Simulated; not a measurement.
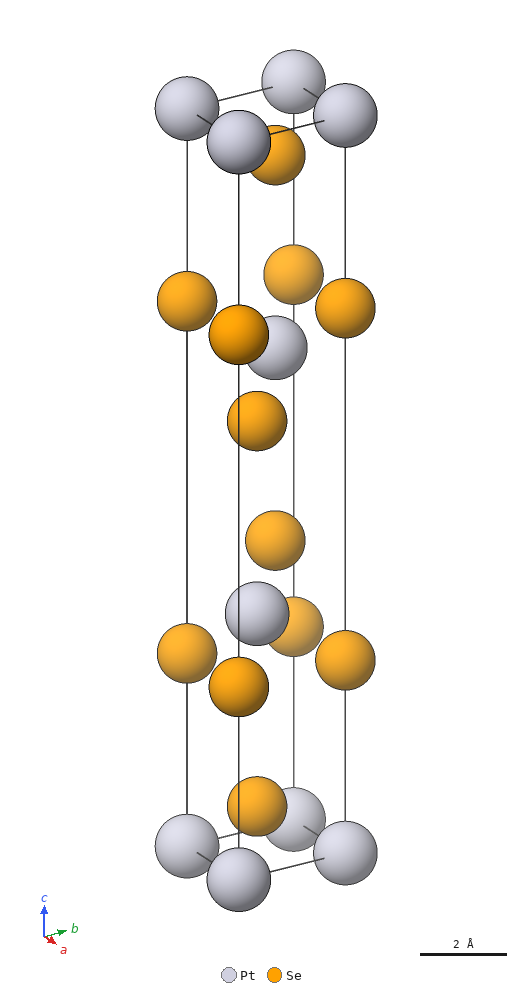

We look at a spheres-only model of the crystal slightly off an axis. Lines trace the edges of the conventional unit cell.

PtSe₂, cadmium chloride (CdCl₂) type, space group R-3m (No. 166), a = 3.787 Å, b = 3.787 Å, c = 17.731 Å, α = 90.00°, β = 90.00°, γ = 120.00°. The initial geometry was a structure type filled with these elements by a generator (whether the compound takes this form wasn't checked). The cell was then strained or its atoms displaced on purpose. It was the input of a calculation with the program.

This one geometry was computed with an electronic-structure code (DFT, plane waves, PAW) at three levels of theory: HSE06, r2SCAN and PBE.

**Which level gives the highest pressure at this volume, and what does that say about its equilibrium volume?**

Highest: PBE (-0.2 GPa), which points to the largest equilibrium volume. Lowest, with the smallest volume: HSE06 (-3.9 GPa). Levels within 0.5 GPa of each other can't be told apart.

**How does the band gap change with the level of theory?**

PBE: a gap of 0.45 eV, indirect; r2SCAN: a gap of 0.62 eV, indirect; HSE06: a gap of 0.92 eV, indirect.

**Collect the results in a table.**

| level | cutoff (eV) | k-mesh of the run's cell | gap (eV) | pressure (GPa) |
| --- | --- | --- | --- | --- |
| HSE06 | 420 | 6×6×6 | 0.92 | -3.9 |
| r2SCAN | 500 | 8×8×8 | 0.62 | -2.5 |
| PBE | 420 | 8×8×8 | 0.45 | -0.2 |

Gaps are taken on the k-mesh, the band path or extra points of each run.

Wall time of the runs with 3 atoms in the input: PBE single point, 2 s; r2SCAN single point, 4.8 s; HSE06 single point, 2.2 min. They ran on 4 threads (processor not recorded). The times give a sense of scale, and aren't a controlled comparison. The program was a development build.
